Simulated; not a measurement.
Band-structure calculation, with input and output: NiSi₂

System: NiSi₂ (I4/mmm, 3 atoms in the cell).
Method: DFT, PBE, PAW with the program's default frozen-core files, scalar-relativistic, no spin polarisation.

It belongs to a series of runs on one base structure; here: volume scaled by 0.62, PAW files. Figures and captions count atoms from 1; the log counts them from 0 in places.

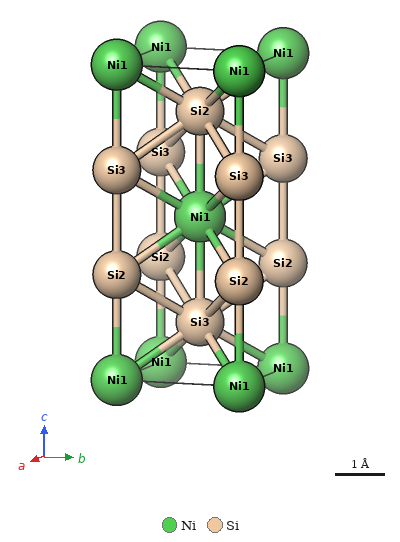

Figure 1. The structure (ball-and-stick view of the cell 2 times as large as that of the calculation, set on its symmetry axes, seen slightly off an axis; atoms are numbered from 1 in the order of the input). Near neighbours in the crystal (not all of them lie inside the picture): Ni has 10 Si at 2.20 Å; Si has 5 Ni at 2.20 Å and 5 Si at 2.19 to 2.20 Å.

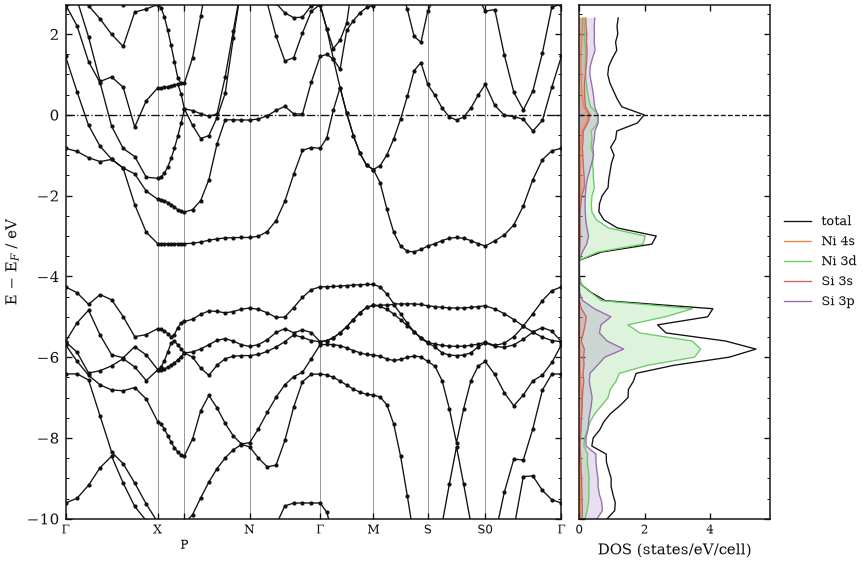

Figure 2. Band structure along Γ–X–P–N–Γ–M–S–S0–Γ and density of states (projected on Löwdin-orthogonalised atomic shells), with energies from the Fermi level. Bands cross the Fermi level: a metal at this level of theory.

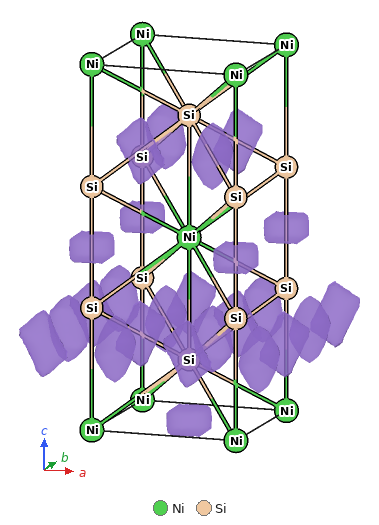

Figure 3. Isosurface of the electron localisation function at 0.65 (purple), seen slightly off an axis. Core shells and regions of very low density are left out. Sticks mark near contacts. The outline is the cell set on symmetry axes. Profiles from the grid: Si–Si (2.19 Å): the ELF peaks at about 0.70 between the atoms. Si–Ni (2.20 Å): the ELF is about 0.45 at the midpoint. The fields are those of the smooth PAW valence density.

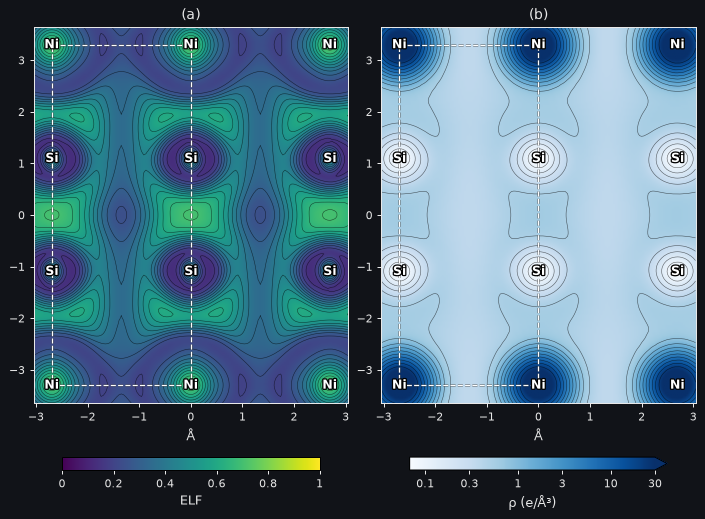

Figure 4. (a) ELF; (b) valence pseudo-density on the (010) plane of the conventional cell. The section cuts through Ni and Si sites. Si–Si (2.19 Å): ρ at the midpoint is about 0.61 e/Å³, a local maximum along the line; the ELF peaks at about 0.70 between the atoms. Si–Ni (2.20 Å): ρ is about 0.6 e/Å³ halfway; the ELF is about 0.40 at the midpoint. Away from the nuclei the density in this plane falls to 0.35 e/Å³ at its lowest. The strong features right at Ni lie inside the PAW spheres (semicore, d or f shells) and say nothing about bonding.

These pictures come from the run below.

Input:
```yaml
crystal:
  lattice:
    - [-1.3465313872, 1.3465313872, 3.298701059]
    - [1.3465313872, -1.3465313872, 3.298701059]
    - [1.3465313872, 1.3465313872, -3.298701059]
  atoms:
    - { symbol: Ni, position: [0.0, 0.0, 0.0] }
    - { symbol: Si, position: [0.3340773686, 0.3340773686, 0.0] }
    - { symbol: Si, position: [-0.3340773686, -0.3340773686, 0.0] }
kpoints:
  mp_grid: { grid: [14, 14, 14] }
  band_path:
    path:
      - [0.0, 0.0, 0.0]
      - [0.0, 0.0, 0.5]
      - [0.25, 0.25, 0.25]
      - [0.0, 0.5, 0.0]
      - [0.0, 0.0, 0.0]
      - [0.5, 0.5, -0.5]
      - [0.2916569099, 0.7083430901, -0.2916569099]
      - [-0.2916569099, 0.2916569099, 0.2916569099]
      - [0.0, 0.0, 0.0]
    npoints: 8
scf:
  occupations: { method: fermi_dirac, width: 0.05 }
hamiltonian:
  xc: pbe
  pseudopotentials: { kind: paw }
output:
  forces: true
  stress: true
  eigenvalues: true
  populations: true
  dos: { projected: true, de: 0.2, e_range: [-14, 8] }
  write_density: true
  write_potential: true
  elf: true
  volumetric_format: npy
```

Command:
```bash
dft run input.yaml --threads 1 --pin off --max-ram 3072MiB --backend cpu --events-out ev --progress --plain --runs-dir out
```

Log:
```
Engine: dft, x86_64-unknown-linux-gnu
Pseudopotentials: kind: paw
Pseudopotential: Ni, paw, valence charge 18, recommended cutoff 420 eV (normal), Ni.paw
Pseudopotential: Si, paw, valence charge 4, recommended cutoff 420 eV (normal), Si.paw
Functional definition: PBE
  parameter kappa = 0.804
  parameter beta = 0.06672455060314922
  exchange = pbe_x(kappa = kappa, mu = beta*pi^2/3)
  correlation = pbe_c(beta = beta)
Crystal: 3 atoms, lattice volume = 23.924 Å³
Basis set: ecut = 420 eV, 455 PW (Γ), exchange–correlation on 54×54×54 points (8 copies of the dense FFT grid, shifted against one another)
Bands: 17, of which v1, the nominal top of the filled ones, is band 13 counted from 1 (12 counted from 0)
Symmetry: 16 space group operations
Space group: I4/mmm (ITA 139), of the structure as read, at distance tolerance 2.9e-5 Å
k-points: 244 of 2744
Non-local potential: Ni, projectors of the file, l = 0: 3, l = 1: 2, l = 2: 3, l = 3: 1
Non-local potential: Si, projectors of the file, l = 0: 2, l = 1: 2, l = 2: 2
PAW form: soft (Blöchl's): semilocal exchange-correlation on the pseudo side does not see the compensation charge
PAW one-centre angular grid: Ni, 590 points (default); XC on 64 Gauss nodes
PAW one-centre angular grid: Si, 110 points (default); XC on 64 Gauss nodes
Initial density: superposition of atomic densities (neutral atoms: chi_scale 0, normalization atom), corrected by the library's trained network
Initial wavefunctions: pseudopotential atomic-orbital guess
Functional: x = pbe(κ = 0.804, μ = 0.2195149727645171), c = pbe(β = 0.06672455060314922)
SCF iter   1: F=—  HF=-7105.793247 eV  |F-HF|=—  |Δ(HF+E_count)|=         —  Δρ=1.73e-2  dr2=2.66e-2  ethr=1.77e-3  ⟨swp⟩=6.2  Hψ=22962  notcnv=0
preconditioner: auto → Kerker (q_TF=auto, 2.766 Å⁻¹)  [metal: Δε(μ)=0.012 eV  Ē_g=10.835 eV  σ=0.050 eV  W_gap=0.06  n_scr=10 (ndim 8)  ℏωp=32.2 eV  f_vac=0.000  D(μ)=1.99/eV (n_scr^D=32)]
SCF iter   2: F=—  HF=-7105.785643 eV  |F-HF|=—  |Δ(HF+E_count)|=   7.60e-3  Δρ=8.84e-3  dr2=9.48e-3  ethr=1.02e-4  ⟨swp⟩=1.4  Hψ=6281  notcnv=0
SCF iter   3: F=—  HF=-7105.782255 eV  |F-HF|=—  |Δ(HF+E_count)|=   3.39e-3  Δρ=1.85e-3  dr2=4.75e-4  ethr=3.65e-5  ⟨swp⟩=2.4  Hψ=5925  notcnv=0  defer=1
SCF iter   4: F=—  HF=-7105.782091 eV  |F-HF|=—  |Δ(HF+E_count)|=   1.64e-4  Δρ=8.42e-4  dr2=1.35e-4  ethr=1.83e-6  ⟨swp⟩=2.4  Hψ=7070  notcnv=0  defer=1
SCF iter   5: F=—  HF=-7105.782069 eV  |F-HF|=—  |Δ(HF+E_count)|=   2.21e-5  Δρ=1.07e-4  dr2=2.19e-6  ethr=5.19e-7  ⟨swp⟩=1.6  Hψ=4830  notcnv=0  defer=1
SCF iter   6: F=—  HF=-7105.782073 eV  |F-HF|=—  |Δ(HF+E_count)|=   4.55e-6  Δρ=3.92e-5  dr2=2.00e-7  ethr=8.43e-9  ⟨swp⟩=2.0  Hψ=5864  notcnv=0  defer=1
SCF iter   7: F=-7105.782073 eV  HF=-7105.782073 eV  |F-HF|=4.12e-9  |Δ(HF+E_count)|=   2.98e-8  Δρ=3.99e-6  dr2=1.69e-9  ethr=3.85e-10  ⟨swp⟩=7.9  Hψ=26344  notcnv=0
SCF 1 converged in 7 iterations: F = -7105.782073 eV  dr2 = 1.69e-9
  greatest PAW one-centre occupation: 1.002 electrons in one spin orbital (limit 2), on the Ni atom at site 0 (counted from 0), in its partial waves of l = 1
NSCF: frozen V_eff on 65 k-points
SCF converged after 7 iterations
Free energy (F): -7105.782073 eV
Harris-Foulkes:  -7105.782073 eV  (|F-HF|=4.12e-9)
Internal energy: -7105.765769 eV  (E = F + TS)
E sigma→0 (E₀):  -7105.773921 eV
Entropy (-TS):   -0.016304 eV (-5.435 meV/atom)
Fermi energy:    23.853432 eV
--- Per-component energies (eV) ---
  E_band       = -111.986843
  E_kinetic    = 409.463398
  E_local      = -4150.205191  (includes V_loc(G=0)·N_el)
  E_nonlocal   = 694.468833
  E_hartree    = 1846.019127
  E_xc         = -213.269087
  E_vxc        = -226.830576  (∫ρ·V_xc dr)
  E_paw        = -2656.927451  (= ΣΔE_a)
  E_vpaw       = -530.920527  (= ΣTr[D̂ρ^β])
  E_aug_tail   = 0.000603  (compensation charges beyond the density's cutoff)
  E_ewald      = -3035.316002
  E_smearing   = -0.016304  (= −TS)
  E_closure    = -0.000000  (closes the sum)
  Σ components = -7105.782073   (vs F -7105.782073, Δ=0.00e0)
--- Forces (eV/Å), atoms counted from 1 ---
  atom   1  Ni     0.00000000     0.00000000     0.00000000
  atom   2  Si     0.00000000    -0.00000000    -0.00044598
  atom   3  Si     0.00000000    -0.00000000     0.00044598
  max |Σ_I F_I| component: 1.39e-17 eV/Å
--- Stress (GPa, compression-positive) ---
      182.160300      -0.000000       0.000000
       -0.000000     182.160300      -0.000000
        0.000000      -0.000000     182.169110
  P = ⅓ Tr σ = 182.1632 GPa (1821.632 kbar)
--- Band table (eV; the first three rows and the last of 244) ---
  k-point 0: bands = ["-81.7730", "-42.2867", "-42.1968", "-42.1968", "4.5383", "14.2423", "17.4366", "18.1627", "18.2371", "18.2371", "19.5956", "23.0258", "25.3018", "26.5867", "26.5867", "27.0966", "27.0966"]
  k-point 1: bands = ["-81.7726", "-42.2861", "-42.1996", "-42.1994", "4.7468", "14.3936", "17.4422", "17.6968", "17.8991", "18.7737", "19.4043", "22.9282", "24.2872", "25.9294", "26.5936", "26.8686", "28.2964"]
  k-point 2: bands = ["-81.7714", "-42.2847", "-42.2073", "-42.2067", "5.3659", "14.8033", "17.0436", "17.3254", "17.4727", "18.8493", "19.2629", "22.7532", "23.4188", "24.9652", "25.4749", "26.4579", "31.0880"]
  k-point 243: bands = ["-81.7730", "-42.2889", "-42.1968", "-42.1968", "7.0843", "8.8164", "16.9152", "17.9063", "19.1359", "19.1359", "19.6569", "22.5003", "22.5003", "26.5575", "29.0574", "32.3398", "33.8099"]
--- Löwdin populations: 3 sites ---
  site symbol       q [e]
     0     Ni     17.5134
     1     Si      4.0304
     2     Si      4.0304
  spilling = 0.016376 (of n_electrons = 26.000000)
```

File dos.tsv:
```
# E-E_F[eV]	g_bin_mean(E)[states/eV]	N(E)
# format = dft-dos/2
# fermi_ev = 23.853432
# fermi_mp_grid = 14 14 14
# fermi_mp_shift = 0 0 0
# tetrahedron_fermi_ev = 23.859698
# g_bin_mean(E): the states in a bin one row spacing wide, centred on E, divided by that spacing. States that the method places at a single energy (under output.dos.method: tetrahedron, those of a tetrahedron whose four corners have one energy) are counted whole in the row whose bin holds that energy (on the edge of two bins, in the lower row). The sum of g_bin_mean over a run of rows, times the row spacing, is the number of states from half a spacing under the first of them to half a spacing over the last (a plain sum, not the trapezoid rule).
-14.000000	5.025790e-1	9.525760e0
-13.800000	4.493798e-1	9.620790e0
-13.600000	4.102997e-1	9.706498e0
-13.400000	3.991246e-1	9.786583e0
-13.200000	4.210024e-1	9.867584e0
-13.000000	5.621420e-1	9.962320e0
-12.800000	6.327522e-1	1.008557e1
-12.600000	6.455715e-1	1.021469e1
-12.400000	6.401138e-1	1.034307e1
-12.200000	6.318449e-1	1.047022e1
-12.000000	6.324849e-1	1.059636e1
-11.800000	6.464309e-1	1.072357e1
-11.600000	6.448149e-1	1.085547e1
-11.400000	5.586360e-1	1.097618e1
-11.200000	6.052522e-1	1.108861e1
-11.000000	6.191842e-1	1.121263e1
-10.800000	6.379149e-1	1.133777e1
-10.600000	6.843682e-1	1.146891e1
-10.400000	7.173235e-1	1.160993e1
-10.200000	7.066936e-1	1.175450e1
-10.000000	8.490660e-1	1.189877e1
-9.800000	1.080160e0	1.210312e1
-9.600000	1.097406e0	1.231961e1
-9.400000	1.026049e0	1.253304e1
-9.200000	9.705057e-1	1.273228e1
-9.000000	9.719757e-1	1.292531e1
-8.800000	8.975340e-1	1.311441e1
-8.600000	8.280815e-1	1.328497e1
-8.400000	8.197113e-1	1.345913e1
-8.200000	3.805693e-1	1.357038e1
-8.000000	4.220191e-1	1.364823e1
-7.800000	6.206392e-1	1.374728e1
-7.600000	7.471382e-1	1.388899e1
-7.400000	9.475900e-1	1.405448e1
-7.200000	1.240628e0	1.426894e1
-7.000000	1.488521e0	1.455608e1
-6.800000	1.499603e0	1.484413e1
-6.600000	1.649454e0	1.518819e1
-6.400000	1.735183e0	1.547686e1
-6.200000	2.895472e0	1.593512e1
-6.000000	4.585416e0	1.664947e1
-5.800000	5.401294e0	1.776627e1
-5.600000	4.470359e0	1.880019e1
-5.400000	2.650474e0	1.940000e1
-5.200000	2.390427e0	1.991855e1
-5.000000	3.925483e0	2.049662e1
-4.800000	4.082342e0	2.139049e1
-4.600000	7.869959e-1	2.186672e1
-4.400000	3.659090e-1	2.195233e1
-4.200000	5.452032e-2	2.200000e1
-4.000000	0.000000e0	2.200000e1
-3.800000	0.000000e0	2.200000e1
-3.600000	0.000000e0	2.200000e1
-3.400000	6.615844e-1	2.202273e1
-3.200000	2.219487e0	2.230812e1
-3.000000	2.351138e0	2.286614e1
-2.800000	1.160363e0	2.317460e1
-2.600000	7.511822e-1	2.336018e1
-2.400000	5.963482e-1	2.348927e1
-2.200000	6.154731e-1	2.360943e1
-2.000000	6.974376e-1	2.373921e1
-1.800000	8.780813e-1	2.389104e1
-1.600000	8.971810e-1	2.407777e1
-1.400000	9.390365e-1	2.425823e1
-1.200000	9.803174e-1	2.445249e1
-1.000000	1.058666e0	2.465764e1
-0.800000	9.580308e-1	2.485715e1
-0.600000	1.107833e0	2.505791e1
-0.400000	1.142520e0	2.528576e1
-0.200000	1.777005e0	2.553867e1
0.000000	1.982579e0	2.598879e1
0.200000	1.297871e0	2.629043e1
0.400000	1.153022e0	2.653210e1
0.600000	1.038507e0	2.675334e1
0.800000	9.293030e-1	2.694970e1
1.000000	8.683576e-1	2.712595e1
1.200000	8.968709e-1	2.730041e1
1.400000	1.007296e0	2.748887e1
1.600000	1.144299e0	2.770560e1
1.800000	1.107494e0	2.793108e1
2.000000	1.173433e0	2.816091e1
2.200000	1.150892e0	2.839342e1
2.400000	1.188268e0	2.862611e1
2.600000	1.151435e0	2.886285e1
2.800000	1.011687e0	2.908005e1
3.000000	9.637373e-1	2.927555e1
3.200000	9.423495e-1	2.946522e1
3.400000	9.736757e-1	2.965684e1
3.600000	9.613819e-1	2.985104e1
3.800000	9.484998e-1	3.004264e1
4.000000	8.790181e-1	3.022619e1
4.200000	8.462674e-1	3.039696e1
4.400000	8.444159e-1	3.056589e1
4.600000	8.768564e-1	3.073629e1
4.800000	9.524078e-1	3.092106e1
5.000000	9.338232e-1	3.111012e1
5.200000	9.576019e-1	3.129742e1
5.400000	9.835047e-1	3.149265e1
5.600000	9.867079e-1	3.169070e1
5.800000	9.425551e-1	3.188490e1
6.000000	8.937392e-1	3.206716e1
6.200000	8.789411e-1	3.224397e1
6.400000	8.638819e-1	3.241868e1
6.600000	8.373273e-1	3.258885e1
6.800000	7.869863e-1	3.275257e1
7.000000	7.407241e-1	3.290373e1
7.200000	7.064533e-1	3.304934e1
7.400000	7.020348e-1	3.318820e1
7.600000	7.729363e-1	3.333577e1
7.800000	7.288345e-1	3.348895e1
8.000000	7.330398e-1	3.362934e1
```

File populations.tsv:
```
# site	symbol	l	j	q
# orbitals = lowdin
# n_electrons = 26.000000
# spilling = 0.016376
0	Ni	0_3S	-	1.974843
0	Ni	0_4S	-	0.559661
0	Ni	1_3P	-	5.992509
0	Ni	2_3D	-	8.986367
1	Si	0_3S	-	1.071967
1	Si	1_3P	-	2.958459
2	Si	0_3S	-	1.071967
2	Si	1_3P	-	2.958459
```

File rho_z.tsv:
```
# z_ang	rho[e/angstrom^3]
# format = dft-planar-average/11
# lattice	-1.346531387	1.346531387	3.298701059
# lattice	1.346531387	-1.346531387	3.298701059
# lattice	1.346531387	1.346531387	-3.298701059
# sites	3
# site	28	0.000000000	0.000000000	0.000000000
# site	14	0.000000000	0.000000000	2.204042739
# site	14	0.000000000	0.000000000	-2.204042739
0.000000	2.281212e0
0.141070	2.208526e0
0.282141	2.009558e0
0.423211	1.732803e0
0.564282	1.435603e0
0.705352	1.164194e0
0.846422	9.437366e-1
0.987493	7.795132e-1
1.128563	6.643711e-1
1.269633	5.867628e-1
1.410704	5.360602e-1
1.551774	5.044506e-1
1.692845	4.865550e-1
1.833915	4.786488e-1
1.974985	4.786488e-1
2.116056	4.865550e-1
2.257126	5.044506e-1
2.398197	5.360602e-1
2.539267	5.867628e-1
2.680337	6.643711e-1
2.821408	7.795132e-1
2.962478	9.437366e-1
3.103548	1.164194e0
3.244619	1.435603e0
3.385689	1.732803e0
3.526760	2.009558e0
3.667830	2.208526e0
```

File v_z.tsv:
```
# z_ang	v_es[eV]	v_tot[eV]
# format = dft-planar-average/11
# xc	pbe
# density_cutoff_ev	1680
# datasets	Ni=:simpson_from_first_knot:soft	Si=:simpson_from_first_knot:soft
# lattice	-1.346531387	1.346531387	3.298701059
# lattice	1.346531387	-1.346531387	3.298701059
# lattice	1.346531387	1.346531387	-3.298701059
# sites	3
# site	28	0.000000000	0.000000000	0.000000000
# site	14	0.000000000	0.000000000	2.204042739
# site	14	0.000000000	0.000000000	-2.204042739
0.000000	-4.980279e0	-2.064830e1
0.141070	-4.708218e0	-2.032689e1
0.282141	-3.903075e0	-1.937760e1
0.423211	-2.597594e0	-1.784067e1
0.564282	-8.458471e-1	-1.577575e1
0.705352	1.278119e0	-1.326566e1
0.846422	3.680932e0	-1.043059e1
0.987493	6.249339e0	-7.435204e0
1.128563	8.846871e0	-4.474229e0
1.269633	1.131286e1	-1.740293e0
1.410704	1.347111e1	6.014375e-1
1.551774	1.515938e1	2.422977e0
1.692845	1.627424e1	3.640572e0
1.833915	1.680723e1	4.234984e0
1.974985	1.680723e1	4.234984e0
2.116056	1.627424e1	3.640572e0
2.257126	1.515938e1	2.422977e0
2.398197	1.347111e1	6.014375e-1
2.539267	1.131286e1	-1.740293e0
2.680337	8.846871e0	-4.474229e0
2.821408	6.249339e0	-7.435204e0
2.962478	3.680932e0	-1.043059e1
3.103548	1.278119e0	-1.326566e1
3.244619	-8.458471e-1	-1.577575e1
3.385689	-2.597594e0	-1.784067e1
3.526760	-3.903075e0	-1.937760e1
3.667830	-4.708218e0	-2.032689e1
```

Results in brief:

```tsv
quantity	value
outcome	converged
space group (tolerance 0.01 Å)	I4/mmm (139)
electrons treated	26
free energy	−7105.7821 eV
Fermi energy	23.853 eV
pressure	182.16 GPa
electronic character	metal
largest force (length of the vector)	under 0.001 eV/Å
hardware	1 thread of Intel Xeon (Granite Rapids), 32 GiB of memory available, shared host
wall time	6.1 s
peak memory	0.42 GiB
```

The run has no spin polarisation, so a magnetic state may lie lower. The cell is under a pressure of 182 GPa at this level, so it is not at its volume of zero pressure.
